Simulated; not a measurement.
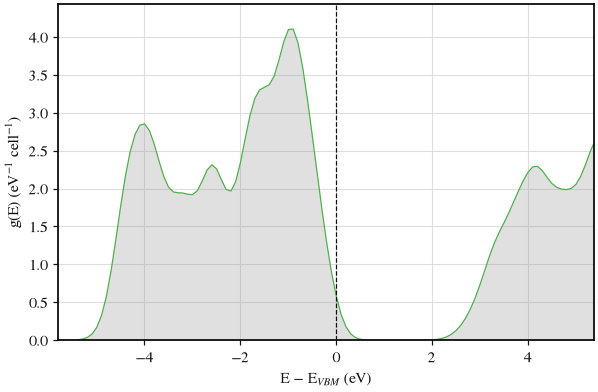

Density of states. Energies are counted from the top of the valence band. The DOS curve is built from the levels of the k mesh with Gaussians 0.55 eV wide, which also blur the band edges; ripples of that width can come from the mesh.

System: NiAs-type MgSe, space group P6_3/mmc, 4 atoms in the cell, relaxed with r2SCAN.

Space group P6_3/mmc (No. 194). a = 3.846 Å, b = 3.846 Å, c = 6.416 Å, α = 90.00°, β = 90.00°, γ = 120.00°
| atom | site | symmetry | x | y | z |
| --- | --- | --- | --- | --- | --- |
| Mg | 2a | -3m. | 0.0000 | 0.0000 | 0.0000 |
| Se | 2c | -6m2 | 0.3333 | 0.6667 | 0.2500 |

PBE, built-in PAW set, no spin polarisation, no spin-orbit coupling, 12×12×4 k mesh, 420 eV cutoff, Fermi-Dirac smearing of 0.02 eV.

Metal or insulator, going by the density of states?

Answer. There is a gap; over the k points computed it is 2.38 eV (direct to within 0.02 eV).

Where is the tallest peak of the filled states in the window?

Answer. Within the window shown, the tallest peak of the filled states lies 0.9 eV under the valence-band top, at about 4.1 states per eV and cell.

Spin-orbit coupling is left out, which matters for Se. LDA, GGA and most meta-GGA functionals understate gaps. The usual form of MgSe is rocksalt.

The PBE band structure behind this (4 atoms in its input) took 6.7 s of wall time on 2 threads of Arm Neoverse V1. The command was `dft run input.yaml --threads 2 --pin off --max-ram 2211MiB --backend cpu --events-out ev --progress --plain --runs-dir out`. The host was shared, and the program was a development build.
